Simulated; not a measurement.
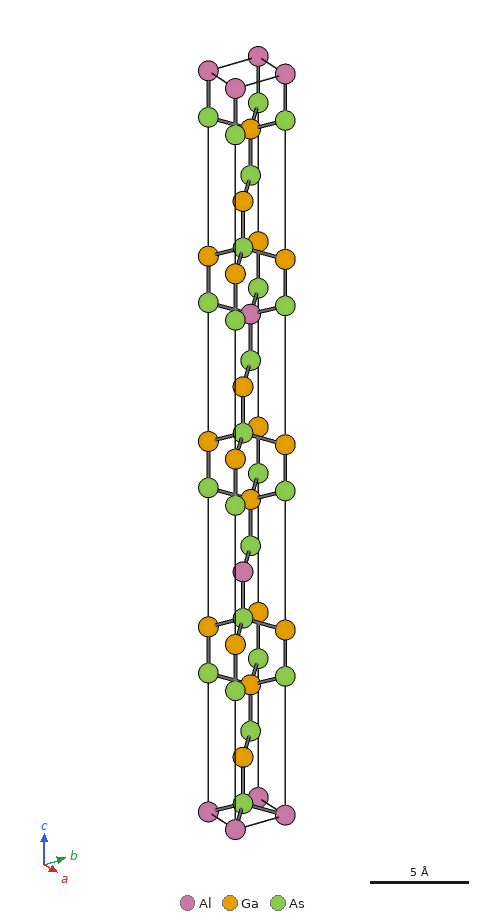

Ball-and-stick model, viewed slightly off an axis. The lines enclose the conventional unit cell; boundary atoms appear with their images.

AlGa₃As₄, space group R3m (No. 160), a = 4.011 Å, b = 4.011 Å, c = 39.251 Å, α = 90.00°, β = 90.00°, γ = 120.00°. The structure comes from a structure type filled with these elements by a generator (whether the compound takes this form wasn't checked). Earlier steps of the study may have refined or changed the cell and positions. A calculation with the program used it as input.

This one geometry was computed with an electronic-structure code (DFT, plane waves, PAW) at five levels of theory: PBE0, HSE06, PBE, r2SCAN and PBE with spin-orbit coupling. It was relaxed beforehand with r2SCAN.

Q: Which level gives the highest pressure at this volume, and what does that say about its equilibrium volume?

A: Highest: PBE (2.5 GPa) and PBE with spin-orbit coupling (2.5 GPa), which points to the largest equilibrium volume. Lowest, with the smallest volume: PBE0 (0.5 GPa) and r2SCAN (0.0 GPa). Levels within 0.5 GPa of each other can't be told apart.

Q: How does the band gap change with the level of theory?

A: PBE with spin-orbit coupling: a gap of 0.58 eV, direct; PBE: a gap of 0.69 eV, direct; r2SCAN: a gap of 1.17 eV, direct; HSE06: a gap of 1.57 eV, direct; PBE0: a gap of 2.15 eV, direct.

Q: Collect the results in a table.

A:
| level | cutoff (eV) | k-mesh of the run's cell | gap (eV) | pressure (GPa) |
| --- | --- | --- | --- | --- |
| PBE0 | 420 | 4×4×4 | 2.15 | 0.5 |
| HSE06 | 420 | 4×4×4 | 1.57 | 0.7 |
| PBE | 420 | 8×8×8 | 0.69 | 2.5 |
| r2SCAN | 500 | 8×8×8 | 1.17 | 0.0 |
| PBE with spin-orbit coupling | 420 | 8×8×8 | 0.58 | 2.5 |

Gaps are taken on the k-mesh, the band path or extra points of each run.

Time and hardware: 5 timed runs behind this (inputs of 8 atoms) took 36 s to 2.1 min of wall time each (median 79 s), on 2 threads of AMD EPYC 7R13 (Zen 3), plus one NVIDIA H100 GPU for 3 of the runs. For example: PBE band structure, 36 s on 2 threads; r2SCAN single point, 53 s on 2 threads; PBE0 single point, 1.9 min on one NVIDIA H100 GPU, with 2 threads; HSE06 single point, 2.1 min on one NVIDIA H100 GPU, with 2 threads. Each time covers all that its run computed. The hosts were shared with other jobs. The program was a development build.
